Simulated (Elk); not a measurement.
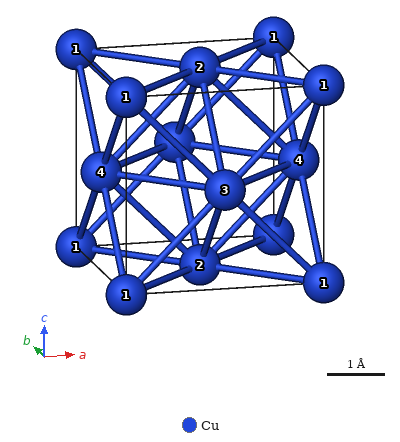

Fig. 1: The input geometry (ball-and-stick view of the cell of the calculation, seen at an oblique angle; atoms are numbered from 1 in the order of the input).

**Single-point calculation, with input and output: Cu**

System: Cu (4 atoms in the cell).
Method: DFT, LDA (Perdew-Wang), all-electron APW+lo, core hole, Dirac cores, scalar-relativistic bands, no spin polarisation (Elk 11.2.3 (patched build)).

The structure was built on a prototype by a generator; it need not be a known phase. It belongs to a series of runs on one base structure; here: hole of 0.5 electron in 2s of atom 1 (Cu).

### Standard output
```
┌─────────────────────────────────┐
│ Elk code version 11.2.3 started │
└─────────────────────────────────┘

┌──────────────────┐
│ Current task : 0 │
└──────────────────┘

Warning(gndstate): core states of species 1 leak from the muffin-tin :   0.2572557642E-03

Warning(gndstate): core states of species 2 leak from the muffin-tin :   0.2896590818E-03

┌──────────────────┐
│ Elk code stopped │
└──────────────────┘
```

### INFO.OUT (set-up, first and last loops)
```
┌─────────────────────────┐
│ Elk code version 11.2.3 │
└─────────────────────────┘

All units are atomic (Hartree, Bohr, etc.)

┌─────────────────────────────────────────────────┐
│ Ground-state run starting from atomic densities │
└─────────────────────────────────────────────────┘

Lattice vectors :
   6.858168732       0.000000000       0.000000000
   0.000000000       6.858168732       0.000000000
   0.000000000       0.000000000       6.858168732

Reciprocal lattice vectors :
  0.9161607934       0.000000000       0.000000000
   0.000000000      0.9161607934       0.000000000
   0.000000000       0.000000000      0.9161607934

Unit cell volume      :    322.5703888
Brillouin zone volume :   0.7689801111

Muffin-tin inner radius fraction :   0.1000000000E-01

Nuclei treated as point charges

Species : 1 (Cu_h1)
 parameters loaded from : Cu_h1.in
 name : copper
 nuclear charge    :   -29.00000000
 electronic charge :    29.00000000
 atomic mass :    115837.2717
 muffin-tin radius :    2.300000000
 number of radial points in muffin-tin :    749
 inner part over the whole radius :   0.9724198455E-02
 number on inner part of muffin-tin    :    533
 approximate nuclear radius :   0.7406004541E-04
 number of mesh points to nuclear radius :    267
 atomic positions (lattice), magnetic fields (Cartesian) :
  1 :   0.00000000  0.00000000  0.00000000    0.00000000  0.00000000  0.00000000

Species : 2 (Cu)
 parameters loaded from : Cu.in
 name : copper
 nuclear charge    :   -29.00000000
 electronic charge :    29.00000000
 atomic mass :    115837.2717
 muffin-tin radius :    2.300000000
 number of radial points in muffin-tin :    749
 inner part over the whole radius :   0.9724198455E-02
 number on inner part of muffin-tin    :    533
 approximate nuclear radius :   0.7406004541E-04
 number of mesh points to nuclear radius :    267
 atomic positions (lattice), magnetic fields (Cartesian) :
  1 :   0.50000000  0.50000000  0.00000000    0.00000000  0.00000000  0.00000000
  2 :   0.50000000  0.00000000  0.50000000    0.00000000  0.00000000  0.00000000
  3 :   0.00000000  0.50000000  0.50000000    0.00000000  0.00000000  0.00000000

Total number of atoms per unit cell :    4
Total muffin-tin volume :    203.8600417
 ratio of muffin-tin to unit cell volume :   0.6319862230

Spin treatment :
 spin-unpolarised

Number of Bravais lattice symmetries :   48
Number of crystal symmetries         :   48
Crystal has inversion symmetry
Real symmetric eigensolver will be used

k-point grid :      7     7     7
k-point offset :    0.000000000       0.000000000       0.000000000
k-point set is reduced with full crystal symmetry group
Total number of k-points :       20

Muffin-tin radius times maximum |G+k| :    7.000000000
 using average radius
Maximum |G+k| for APW functions       :    3.043478261
Maximum (1/2)|G+k|²                   :    4.631379962
Maximum |G| for potential and density :    12.00000000
Constant for pseudocharge density :    7
 order of it for each species :   14  14
 order of it for pair densities of each species (exact exchange by exxq0 0: 14) :   10  10
Radial integration step length :    4

G-vector grid sizes :     27    27    27
Number of G-vectors :     9435

Maximum angular momentum used for
 APW functions            :    8
 outer part of muffin-tin :    6
 inner part of muffin-tin :    3

Total nuclear charge    :   -116.0000000
Total core charge       :    47.50000000
Total valence charge    :    68.50000000
Total excess charge     :    0.000000000
Total electronic charge :    116.0000000

Effective Wigner radius, rₛ :   0.8723537515

Number of empty states         :     20
Total number of valence states :     55
Total number of core states    :     48

Third-order local-orbitals added for an l without core states : T
Total number of local-orbitals :     88

Exchange-correlation functional :      3     0     0
 Perdew-Wang/Ceperley-Alder, Phys. Rev. B 45, 13244 (1992)
 gradient requirement :    0
 local density approximation (LDA)

Smearing type :    3
 Fermi-Dirac
Smearing width :   0.3000000000E-02
Effective electronic temperature (K) :    947.3250744

Mixing type :    3
 Broyden mixing, J. Phys. A: Math. Gen. 17, L317 (1984)

Kohn-Sham potential initialised from atomic data

┌──────────────────────────────┐
│ Self-consistent loop started │
└──────────────────────────────┘

┌─────────────────┐
│ Loop number : 1 │
└─────────────────┘

Energies :
 Fermi                       :     0.19661537701428
 sum of occupied eigenvalues :     -3776.0099675839
 electron kinetic            :      6669.3107765715
 core electron kinetic       :      5945.7648021972
 Coulomb                     :     -13002.651458240
 Coulomb potential           :     -10148.244550950
 nuclear-nuclear             :     -1124.4602317065
 electron-nuclear            :     -13649.301242126
 Hartree                     :      1771.1100155932
 Madelung                    :     -7928.5291827648
 xc potential                :     -297.07619320552
 exchange                    :     -246.41359063568
 correlation                 :     -10.186170224114
 electron entropic           :    -0.14304228573385E-02
 total energy                :     -6589.9418729509

Charges :
 core                        :    47.50000000
 valence                     :    68.50000000
 interstitial                :    4.590883301
 muffin-tins (core leakage)
  species : 1 (Cu_h1)
   atom 1                    :    28.11764471     (  0.2803259102E-03)
  species : 2 (Cu)
   atom 1                    :    27.76382400     (  0.3261561134E-03)
   atom 2                    :    27.76382400     (  0.3261561134E-03)
   atom 3                    :    27.76382400     (  0.3261561134E-03)
 total in muffin-tins        :    111.4091167
 total calculated charge     :    115.9980219
 total charge                :    116.0000000
 error                       :   0.1978089031E-02

┌─────────────────┐
│ Loop number : 2 │
└─────────────────┘

Energies :
 Fermi                       :     0.19454110319734
 sum of occupied eigenvalues :     -3776.3840515231
 electron kinetic            :      6672.5490323954
 core electron kinetic       :      5946.9897744508
 Coulomb                     :     -13004.126703583
 Coulomb potential           :     -10147.489180856
 nuclear-nuclear             :     -1124.4602317065
 electron-nuclear            :     -13653.005325409
 Hartree                     :      1773.3388535330
 Madelung                    :     -7930.3821131548
 xc potential                :     -301.44390306245
 exchange                    :     -246.54140595567
 correlation                 :     -10.189664653333
 electron entropic           :    -0.14140821212184E-02
 total energy                :     -6588.3101558785

Charges :
 core                        :    47.50000000
 valence                     :    68.50000000
 interstitial                :    4.551028311
 muffin-tins (core leakage)
  species : 1 (Cu_h1)
   atom 1                    :    28.10204990     (  0.2797790318E-03)
  species : 2 (Cu)
   atom 1                    :    27.78230726     (  0.3243595593E-03)
   atom 2                    :    27.78230726     (  0.3243595593E-03)
   atom 3                    :    27.78230726     (  0.3243595593E-03)
 total in muffin-tins        :    111.4489717
 total calculated charge     :    115.9980293
 total charge                :    116.0000000
 error                       :   0.1970667627E-02

RMS change in Kohn-Sham potential (target) :   0.4305024204     (  0.1000000000E-05)
Absolute change in total energy (target)   :    1.631717072     (  0.1000000000E-04)

[... loops left out ...]

┌──────────────────┐
│ Loop number : 20 │
└──────────────────┘

Energies :
 Fermi                       :     0.24537160120240
 sum of occupied eigenvalues :     -3774.4874752493
 electron kinetic            :      6699.5703159566
 core electron kinetic       :      5946.2237904983
 Coulomb                     :     -13030.593861677
 Coulomb potential           :     -10130.765907750
 nuclear-nuclear             :     -1124.4602317065
 electron-nuclear            :     -13722.619221804
 Hartree                     :      1816.4855918340
 Madelung                    :     -7965.2109078015
 xc potential                :     -343.29188345567
 exchange                    :     -249.01543677413
 correlation                 :     -10.258494051929
 electron entropic           :    -0.58300422159679E-03
 total energy                :     -6590.2980595502

Charges :
 core                        :    47.50000000
 valence                     :    68.50000000
 interstitial                :    3.783134537
 muffin-tins (core leakage)
  species : 1 (Cu_h1)
   atom 1                    :    27.98817782     (  0.2572557651E-03)
  species : 2 (Cu)
   atom 1                    :    28.07622921     (  0.2896590822E-03)
   atom 2                    :    28.07622921     (  0.2896590822E-03)
   atom 3                    :    28.07622921     (  0.2896590822E-03)
 total in muffin-tins        :    112.2168655
 total calculated charge     :    115.9981747
 total charge                :    116.0000000
 error                       :   0.1825325250E-02

RMS change in Kohn-Sham potential (target) :   0.4557736534E-08 (  0.1000000000E-05)
Absolute change in total energy (target)   :   0.4556684871E-05 (  0.1000000000E-04)

Convergence targets achieved

┌──────────────────┐
│ Loop number : 21 │
└──────────────────┘

Energies :
 Fermi                       :     0.24537159916202
 sum of occupied eigenvalues :     -3774.4874754537
 electron kinetic            :      6699.5703157358
 core electron kinetic       :      5946.2237904153
 Coulomb                     :     -13030.593861747
 Coulomb potential           :     -10130.765907672
 nuclear-nuclear             :     -1124.4602317065
 electron-nuclear            :     -13722.619222029
 Hartree                     :      1816.4855919884
 Madelung                    :     -7965.2109079107
 xc potential                :     -343.29188351709
 exchange                    :     -249.01543678397
 correlation                 :     -10.258494052204
 electron entropic           :    -0.58300423278118E-03
 total energy                :     -6590.2980598516

Charges :
 core                        :    47.50000000
 valence                     :    68.50000000
 interstitial                :    3.783134543
 muffin-tins (core leakage)
  species : 1 (Cu_h1)
   atom 1                    :    27.98817782     (  0.2572557642E-03)
  species : 2 (Cu)
   atom 1                    :    28.07622921     (  0.2896590818E-03)
   atom 2                    :    28.07622921     (  0.2896590818E-03)
   atom 3                    :    28.07622921     (  0.2896590818E-03)
 total in muffin-tins        :    112.2168655
 total calculated charge     :    115.9981747
 total charge                :    116.0000000
 error                       :   0.1825325247E-02

┌──────────────────────────────┐
│ Self-consistent loop stopped │
└──────────────────────────────┘

Warning : core states of species 1 leak from the muffin-tin :   0.2572557642E-03

Warning : core states of species 2 leak from the muffin-tin :   0.2896590818E-03

Wrote STATE.OUT
```

### File LINENGY.OUT
```
Species : 1 (Cu_h1), atom : 1
 APW functions :
  l = 0, energy derivative = 0 :   0.1500000000
  l = 1, energy derivative = 0 :   0.1500000000
  l = 2, energy derivative = 0 :   0.1500000000
  l = 3, energy derivative = 0 :   0.1500000000
  l = 4, energy derivative = 0 :   0.1500000000
  l = 5, energy derivative = 0 :   0.1500000000
  l = 6, energy derivative = 0 :   0.1500000000
  l = 7, energy derivative = 0 :   0.1500000000
  l = 8, energy derivative = 0 :   0.1500000000
 local-orbital functions :
  l.o. = 1, l = 0, energy derivative = 0 :   0.1500000000
  l.o. = 1, l = 0, energy derivative = 1 :   0.1500000000
  l.o. = 2, l = 1, energy derivative = 0 :   0.1500000000
  l.o. = 2, l = 1, energy derivative = 1 :   0.1500000000
  l.o. = 3, l = 2, energy derivative = 0 :   0.1500000000
  l.o. = 3, l = 2, energy derivative = 1 :   0.1500000000
  l.o. = 4, l = 1, energy derivative = 0 :   0.1500000000
  l.o. = 4, l = 1, energy derivative = 0 :   -2.412747047
  l.o. = 5, l = 2, energy derivative = 0 :   0.1500000000
  l.o. = 5, l = 2, energy derivative = 0 :   0.8059214733E-01
  l.o. = 6, l = 2, energy derivative = 0 :   0.1500000000
  l.o. = 6, l = 2, energy derivative = 1 :   0.1500000000
  l.o. = 6, l = 2, energy derivative = 2 :   0.1500000000

Species : 2 (Cu), atom : 1
 APW functions :
  l = 0, energy derivative = 0 :   0.1500000000
  l = 1, energy derivative = 0 :   0.1500000000
  l = 2, energy derivative = 0 :   0.1500000000
  l = 3, energy derivative = 0 :   0.1500000000
  l = 4, energy derivative = 0 :   0.1500000000
  l = 5, energy derivative = 0 :   0.1500000000
  l = 6, energy derivative = 0 :   0.1500000000
  l = 7, energy derivative = 0 :   0.1500000000
  l = 8, energy derivative = 0 :   0.1500000000
 local-orbital functions :
  l.o. = 1, l = 0, energy derivative = 0 :   0.1500000000
  l.o. = 1, l = 0, energy derivative = 1 :   0.1500000000
  l.o. = 2, l = 1, energy derivative = 0 :   0.1500000000
  l.o. = 2, l = 1, energy derivative = 1 :   0.1500000000
  l.o. = 3, l = 2, energy derivative = 0 :   0.1500000000
  l.o. = 3, l = 2, energy derivative = 1 :   0.1500000000
  l.o. = 4, l = 1, energy derivative = 0 :   0.1500000000
  l.o. = 4, l = 1, energy derivative = 0 :   -2.318937762
  l.o. = 5, l = 2, energy derivative = 0 :   0.1500000000
  l.o. = 5, l = 2, energy derivative = 0 :   0.1545146719
  l.o. = 6, l = 2, energy derivative = 0 :   0.1500000000
  l.o. = 6, l = 2, energy derivative = 1 :   0.1500000000
  l.o. = 6, l = 2, energy derivative = 2 :   0.1500000000

Species : 2 (Cu), atom : 2
 APW functions :
  l = 0, energy derivative = 0 :   0.1500000000
  l = 1, energy derivative = 0 :   0.1500000000
  l = 2, energy derivative = 0 :   0.1500000000
  l = 3, energy derivative = 0 :   0.1500000000
  l = 4, energy derivative = 0 :   0.1500000000
  l = 5, energy derivative = 0 :   0.1500000000
  l = 6, energy derivative = 0 :   0.1500000000
  l = 7, energy derivative = 0 :   0.1500000000
  l = 8, energy derivative = 0 :   0.1500000000
 local-orbital functions :
  l.o. = 1, l = 0, energy derivative = 0 :   0.1500000000
  l.o. = 1, l = 0, energy derivative = 1 :   0.1500000000
  l.o. = 2, l = 1, energy derivative = 0 :   0.1500000000
  l.o. = 2, l = 1, energy derivative = 1 :   0.1500000000
  l.o. = 3, l = 2, energy derivative = 0 :   0.1500000000
  l.o. = 3, l = 2, energy derivative = 1 :   0.1500000000
  l.o. = 4, l = 1, energy derivative = 0 :   0.1500000000
  l.o. = 4, l = 1, energy derivative = 0 :   -2.318937762
  l.o. = 5, l = 2, energy derivative = 0 :   0.1500000000
  l.o. = 5, l = 2, energy derivative = 0 :   0.1545146719
  l.o. = 6, l = 2, energy derivative = 0 :   0.1500000000
  l.o. = 6, l = 2, energy derivative = 1 :   0.1500000000
  l.o. = 6, l = 2, energy derivative = 2 :   0.1500000000

Species : 2 (Cu), atom : 3
 APW functions :
  l = 0, energy derivative = 0 :   0.1500000000
  l = 1, energy derivative = 0 :   0.1500000000
  l = 2, energy derivative = 0 :   0.1500000000
  l = 3, energy derivative = 0 :   0.1500000000
  l = 4, energy derivative = 0 :   0.1500000000
  l = 5, energy derivative = 0 :   0.1500000000
  l = 6, energy derivative = 0 :   0.1500000000
  l = 7, energy derivative = 0 :   0.1500000000
  l = 8, energy derivative = 0 :   0.1500000000
 local-orbital functions :
  l.o. = 1, l = 0, energy derivative = 0 :   0.1500000000
  l.o. = 1, l = 0, energy derivative = 1 :   0.1500000000
  l.o. = 2, l = 1, energy derivative = 0 :   0.1500000000
  l.o. = 2, l = 1, energy derivative = 1 :   0.1500000000
  l.o. = 3, l = 2, energy derivative = 0 :   0.1500000000
  l.o. = 3, l = 2, energy derivative = 1 :   0.1500000000
  l.o. = 4, l = 1, energy derivative = 0 :   0.1500000000
  l.o. = 4, l = 1, energy derivative = 0 :   -2.318937762
  l.o. = 5, l = 2, energy derivative = 0 :   0.1500000000
  l.o. = 5, l = 2, energy derivative = 0 :   0.1545146719
  l.o. = 6, l = 2, energy derivative = 0 :   0.1500000000
  l.o. = 6, l = 2, energy derivative = 1 :   0.1500000000
  l.o. = 6, l = 2, energy derivative = 2 :   0.1500000000
```

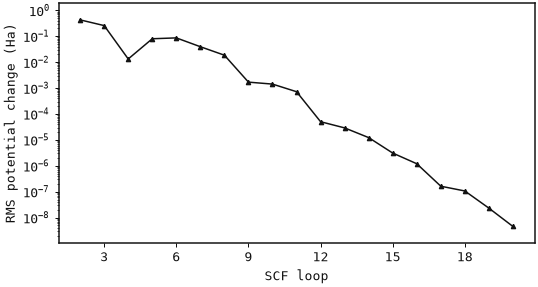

Fig. 2: Convergence of the self-consistent field: RMS potential change against the SCF loop. The residual comes down, with one marked jump up, by a factor of about 6, at step 5.

This output came from the following input.

### The input (elk.in)
```
tasks
  0

xctype
  3

rgkmax
  7.0

gmaxvr
  12.0

lmaxapw
  8

lmaxo
  6

lmaxi
  3

nrmtscf
  1.5

nempty
  5

epspot
  1e-06

epsengy
  1e-05

maxscl
  120

lradstp
  4

swidth
  0.003

sppath
  './'

avec
  6.85816873237 0.00000000000 0.00000000000
  0.00000000000 6.85816873237 0.00000000000
  0.00000000000 0.00000000000 6.85816873237

atoms
  2
  'Cu_h1.in'
  1
  0.000000000000 0.000000000000 0.000000000000   0.000 0.000 0.000
  'Cu.in'
  3
  0.500000000000 0.500000000000 0.000000000000   0.000 0.000 0.000
  0.500000000000 0.000000000000 0.500000000000   0.000 0.000 0.000
  0.000000000000 0.500000000000 0.500000000000   0.000 0.000 0.000

ngridk
  7 7 7
```

Launched with:
```bash
OMP_NUM_THREADS=1 elk
```

### Summary

```tsv
quantity	value
outcome	converged
space group (tolerance 0.01 Å)	Fm-3m (225)
total energy	−6590.298060 hartree
Fermi energy	0.245372 hartree
hardware	1 thread of Arm Neoverse V1, 24 GiB of memory available, shared host
wall time	18 s
peak memory	0.06 GiB
```

### Notes

The program warns: core states of species 1 leak from the muffin-tin; core states of species 2 leak from the muffin-tin.
